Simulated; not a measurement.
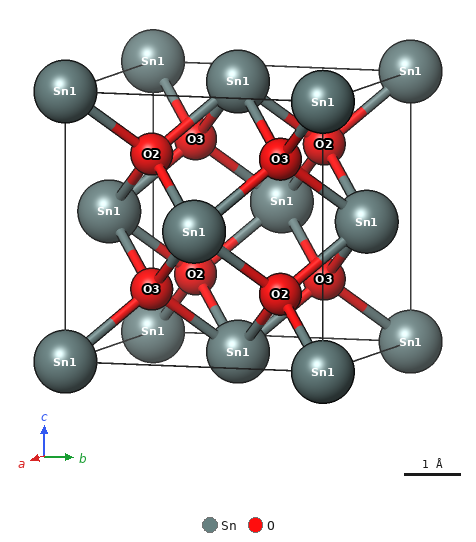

The input geometry of run A (ball-and-stick view of the cell 4 times as large as that of the calculation, set on its symmetry axes, seen slightly off an axis; atoms are numbered from 1 in the order of the input).

## What a change does: single-point calculation on SnO₂

System: SnO₂ (3 atoms in the cell).
Method of run A: DFT, PBE, all-electron LAPW, scalar-relativistic, no spin polarisation.

Its volume is 0.88 times that of the source entry. Text and figures count atoms from 1; the logs count them from 0 in places.

### Input, run A
```yaml
crystal:
  lattice:
    - [0.0, 2.4643170921, 2.4643170921]
    - [2.4643170921, 0.0, 2.4643170921]
    - [2.4643170921, 2.4643170921, 0.0]
  atoms:
    - { symbol: Sn, position: [0.0, 0.0, 0.0] }
    - { symbol: O, position: [0.25, 0.25, 0.25] }
    - { symbol: O, position: [0.75, 0.75, 0.75] }
kpoints:
  mp_grid: { grid: [12, 12, 12] }
scf:
  occupations: { method: fermi_dirac, width: 0.08 }
hamiltonian:
  xc: pbe
  pseudopotentials: { kind: all_electron, lapw: { basis_error: 0.001 } }
output:
  forces: true
  stress: true
  eigenvalues: true
  populations: true
```

Launched with:
```bash
dft run input.yaml --threads 1 --pin off --max-ram 3072MiB --backend cpu --events-out ev --progress --plain --runs-dir out
```

Hardware: 1 thread of Intel Xeon @ 2.50GHz (Skylake/Cascade Lake), 32 GiB of memory available, shared host.

### Output, shortened to warnings, some set-up lines, iterations and results (run A)
```
Basis set: ecut = 378.1846384265523 eV, 531 PW (Γ), exchange–correlation at level 2
Symmetry: 48 space group operations
k-points: 72 of 1728
Initial density: superposition of atomic densities (chi_scale 0.1, normalization cell, long waves kept (reshape's long-wave potential 0.00 eV rms))
[...]
SCF iter   1: F=—  HF=-172188.369565 eV  |F-HF|=—  |Δ(HF+E_count)|=         —  Δρ=1.34e-1  dr2=5.70e0  ethr=1.19e-2  ⟨swp⟩=2.0  Hψ=13054  notcnv=0
SCF iter   2: F=—  HF=-172185.508856 eV  |F-HF|=—  |Δ(HF+E_count)|=    2.86e0  Δρ=2.94e-2  dr2=1.77e-1  ethr=3.68e-4  ⟨swp⟩=2.0  Hψ=10606  notcnv=0
SCF iter   3: F=—  HF=-172184.989268 eV  |F-HF|=—  |Δ(HF+E_count)|=   5.20e-1  Δρ=1.61e-2  dr2=7.95e-2  ethr=3.68e-4  ⟨swp⟩=3.0  Hψ=6791  notcnv=0
SCF iter   4: F=—  HF=-172184.984038 eV  |F-HF|=—  |Δ(HF+E_count)|=         —  Δρ=1.48e-3  dr2=6.88e-4  ethr=1.66e-4  ⟨swp⟩=2.0  Hψ=6278  notcnv=0
SCF iter   5: F=—  HF=-172184.982588 eV  |F-HF|=—  |Δ(HF+E_count)|=   1.45e-3  Δρ=4.78e-4  dr2=8.44e-5  ethr=1.43e-6  ⟨swp⟩=2.5  Hψ=6010  notcnv=0
SCF iter   6: F=—  HF=-172184.982574 eV  |F-HF|=—  |Δ(HF+E_count)|=   1.38e-5  Δρ=2.54e-4  dr2=2.34e-5  ethr=1.76e-7  ⟨swp⟩=3.0  Hψ=6145  notcnv=0
SCF iter   7: F=—  HF=-172184.982565 eV  |F-HF|=—  |Δ(HF+E_count)|=   8.54e-6  Δρ=6.51e-5  dr2=1.51e-6  ethr=4.88e-8  ⟨swp⟩=2.0  Hψ=5977  notcnv=0
SCF iter   8: F=-172184.982565 eV  HF=-172184.982565 eV  |F-HF|=8.15e-9  |Δ(HF+E_count)|=   3.56e-7  Δρ=8.11e-6  dr2=2.33e-8  ethr=3.14e-9  ⟨swp⟩=2.1  Hψ=5984  notcnv=0
SCF 1 converged in 8 iterations: F = -172184.982565 eV  dr2 = 2.33e-8
SCF converged after 8 iterations
Free energy (F): -172184.982565 eV
Harris-Foulkes:  -172184.982565 eV  (|F-HF|=8.15e-9)
Internal energy: -172184.982557 eV  (E = F + TS)
E sigma→0 (E₀):  -172184.982561 eV
Entropy (-TS):   -0.000008 eV (-0.003 meV/atom)
Fermi energy:    16.837027 eV
--- Per-component energies (eV) ---
  E_band       = -6996.763834
  E_kinetic    = 180887.317098
  E_xc         = -4970.056456
  E_electrostatic = -348102.243199  (all electrons and nuclei)
  E_smearing   = -0.000008  (= −TS)
  E_closure    = 0.000000  (closes the sum)
  E_atoms      = -172167.417352  (free atoms, spherical and without spin; not in F)
  Σ components = -172184.982565   (vs F -172184.982565, Δ=0.00e0)
  Basis errors (estimates in eV, not in F): energy 4.0e-4 per atom: plane waves 3.6e-4 (2.1e-4 summed), levels above the bands 1.1e-82, relativity 7.8e-8, radial functions 4.0e-5, core shells 9.8e-8; eigenvalues (radial functions only) 6.6e-6; not estimated: angular momenta, meshes, grids; target …
--- Forces (eV/Å), atoms counted from 1 ---
  atom   1  Sn    -0.00000000     0.00000000    -0.00000000
  atom   2  O     -0.00000000     0.00000000    -0.00000000
  atom   3  O     -0.00000000     0.00000000     0.00000000
  max |Σ_I F_I| component: 9.25e-18 eV/Å
--- Stress (GPa, compression-positive) ---
       32.466041       0.000000      -0.000000
        0.000000      32.466041       0.000000
       -0.000000       0.000000      32.466041
  P = ⅓ Tr σ = 32.4660 GPa (324.660 kbar)
--- Löwdin populations: 3 sites ---
  site symbol       q [e]
     0     Sn     48.3402
     1      O      8.7725
     2      O      8.7725
  spilling = 0.001739 (of n_electrons = 66.000000)
```

For run B the input was changed thus:
```diff
+  mixing: { algorithm: broyden, beta: 0.05 }
+basis:
+  xc_grid: 2
```

Predict how the results change.

The energy doesn't change within 0.01 meV per atom. The SCF takes 13 iterations against 8. On the same kind of shared host run B took about 1.4 times as long.

### Output, shortened to warnings, some set-up lines, iterations and results (run B)
```
Basis set: ecut = 378.1846384265523 eV, 531 PW (Γ), exchange–correlation at level 2
Symmetry: 48 space group operations
k-points: 72 of 1728
Initial density: superposition of atomic densities (chi_scale 0.1, normalization cell, long waves kept (reshape's long-wave potential 0.00 eV rms))
[...]
SCF iter   1: F=—  HF=-172188.369556 eV  |F-HF|=—  |Δ(HF+E_count)|=         —  Δρ=1.34e-1  dr2=5.70e0  ethr=1.19e-2  ⟨swp⟩=2.0  Hψ=13054  notcnv=0
SCF iter   2: F=—  HF=-172187.515500 eV  |F-HF|=—  |Δ(HF+E_count)|=   8.54e-1  Δρ=1.19e-1  dr2=4.52e0  ethr=1.19e-2  ⟨swp⟩=2.0  Hψ=5821  notcnv=0  κ⁻¹=1.0e0(r=1)
SCF iter   3: F=—  HF=-172185.028847 eV  |F-HF|=—  |Δ(HF+E_count)|=    2.49e0  Δρ=2.15e-2  dr2=1.24e-1  ethr=2.59e-4  ⟨swp⟩=2.0  Hψ=10437  notcnv=0  κ⁻¹=1.8e-5(r=2)
SCF iter   4: F=—  HF=-172185.017548 eV  |F-HF|=—  |Δ(HF+E_count)|=         —  Δρ=2.49e-2  dr2=1.98e-1  ethr=2.58e-4  ⟨swp⟩=2.1  Hψ=6307  notcnv=0  κ⁻¹=1.8e-5(r=2)
SCF iter   5: F=—  HF=-172184.992585 eV  |F-HF|=—  |Δ(HF+E_count)|=   2.50e-2  Δρ=1.57e-2  dr2=7.81e-2  ethr=2.58e-4  ⟨swp⟩=2.0  Hψ=5624  notcnv=0  κ⁻¹=3.6e-6(r=3)
SCF iter   6: F=—  HF=-172184.983776 eV  |F-HF|=—  |Δ(HF+E_count)|=   8.81e-3  Δρ=6.85e-3  dr2=1.43e-2  ethr=1.63e-4  ⟨swp⟩=2.0  Hψ=5966  notcnv=0  κ⁻¹=6.1e-7(r=4)
SCF iter   7: F=—  HF=-172184.984604 eV  |F-HF|=—  |Δ(HF+E_count)|=   8.28e-4  Δρ=3.95e-3  dr2=5.26e-3  ethr=2.99e-5  ⟨swp⟩=2.9  Hψ=6379  notcnv=0  κ⁻¹=1.1e-8(r=5)
SCF iter   8: F=—  HF=-172184.982883 eV  |F-HF|=—  |Δ(HF+E_count)|=   1.72e-3  Δρ=1.20e-3  dr2=5.19e-4  ethr=1.10e-5  ⟨swp⟩=2.0  Hψ=5977  notcnv=0  κ⁻¹=6.9e-9(r=6)
SCF iter   9: F=—  HF=-172184.982567 eV  |F-HF|=—  |Δ(HF+E_count)|=   3.16e-4  Δρ=1.31e-4  dr2=3.84e-6  ethr=1.08e-6  ⟨swp⟩=2.0  Hψ=5977  notcnv=0  κ⁻¹=1.7e-9(r=7)
SCF iter  10: F=—  HF=-172184.982565 eV  |F-HF|=—  |Δ(HF+E_count)|=   2.10e-6  Δρ=9.72e-5  dr2=2.77e-6  ethr=7.99e-9  ⟨swp⟩=2.1  Hψ=5983  notcnv=0  κ⁻¹=3.7e-10(r=8)
SCF iter  11: F=—  HF=-172184.982565 eV  |F-HF|=—  |Δ(HF+E_count)|=   7.70e-8  Δρ=6.17e-5  dr2=1.30e-6  ethr=5.77e-9  ⟨swp⟩=2.9  Hψ=6050  notcnv=0  κ⁻¹=5.6e-12(r=8)
SCF iter  12: F=—  HF=-172184.982565 eV  |F-HF|=—  |Δ(HF+E_count)|=   1.36e-7  Δρ=3.60e-5  dr2=3.67e-7  ethr=2.72e-9  ⟨swp⟩=2.8  Hψ=6058  notcnv=0  κ⁻¹=2.3e-9(r=8)
SCF iter  13: F=-172184.982565 eV  HF=-172184.982565 eV  |F-HF|=1.19e-9  |Δ(HF+E_count)|=   1.04e-7  Δρ=1.18e-6  dr2=5.35e-10  ethr=7.65e-10  ⟨swp⟩=2.0  Hψ=5980  notcnv=0
SCF 1 converged in 13 iterations: F = -172184.982565 eV  dr2 = 5.35e-10
SCF converged after 13 iterations
Stability not checked: this state was not tested for a lower state beside it, because the mixer in use, unlike msr1, does not test its closes by its own steps (another_mixer; see scf.mixing.algorithm and scf.lower_state_search)
Free energy (F): -172184.982565 eV
Harris-Foulkes:  -172184.982565 eV  (|F-HF|=1.19e-9)
Internal energy: -172184.982557 eV  (E = F + TS)
E sigma→0 (E₀):  -172184.982561 eV
Entropy (-TS):   -0.000008 eV (-0.003 meV/atom)
Fermi energy:    16.837040 eV
--- Per-component energies (eV) ---
  E_band       = -6996.771279
  E_kinetic    = 180887.323763
  E_xc         = -4970.056861
  E_electrostatic = -348102.249458  (all electrons and nuclei)
  E_smearing   = -0.000008  (= −TS)
  E_closure    = 0.000000  (closes the sum)
  E_atoms      = -172167.417352  (free atoms, spherical and without spin; not in F)
  Σ components = -172184.982565   (vs F -172184.982565, Δ=0.00e0)
  Basis errors (estimates in eV, not in F): energy 4.0e-4 per atom: plane waves 3.6e-4 (2.1e-4 summed), levels above the bands 1.1e-82, relativity 7.8e-8, radial functions 4.0e-5, core shells 9.8e-8; eigenvalues (radial functions only) 6.6e-6; not estimated: angular momenta, meshes, grids; target …
--- Forces (eV/Å), atoms counted from 1 ---
  atom   1  Sn    -0.00000000    -0.00000000     0.00000000
  atom   2  O      0.00000000     0.00000000    -0.00000000
  atom   3  O      0.00000000     0.00000000     0.00000000
  max |Σ_I F_I| component: 2.31e-17 eV/Å
--- Stress (GPa, compression-positive) ---
       32.466264       0.000000      -0.000000
        0.000000      32.466264       0.000000
       -0.000000       0.000000      32.466264
  P = ⅓ Tr σ = 32.4663 GPa (324.663 kbar)
--- Löwdin populations: 3 sites ---
  site symbol       q [e]
     0     Sn     48.3402
     1      O      8.7725
     2      O      8.7725
  spilling = 0.001739 (of n_electrons = 66.000000)
```

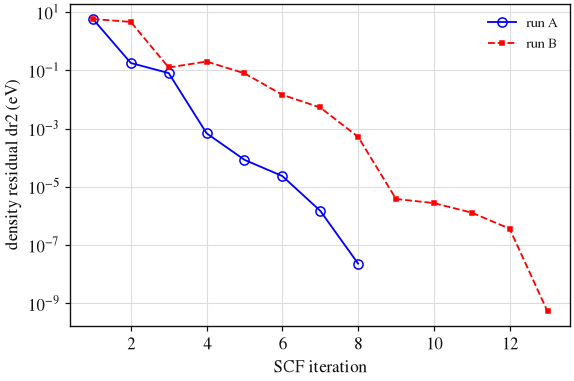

Convergence of the two runs: density residual dr2 against the SCF iteration. Run A takes 8 iterations in all, and run B takes 13.

### The two runs side by side

| quantity | run A | run B |
| --- | --- | --- |
| outcome | converged | converged |
| free energy per atom (eV) | −57394.9942 | −57394.9942 |
| pressure (GPa) | 32.47 | 32.47 |
| largest force (eV/Å) | 0.000 | 0.000 |
| SCF iterations | 8 | 13 |
| irreducible k-points | 72 | 72 |
| plane waves at Γ | 531 | 531 |
| wall time (shared host) | 30 s | 42 s |

For both runs: The cell is under a pressure of 32 GPa at this level, so it is not at its volume of zero pressure.
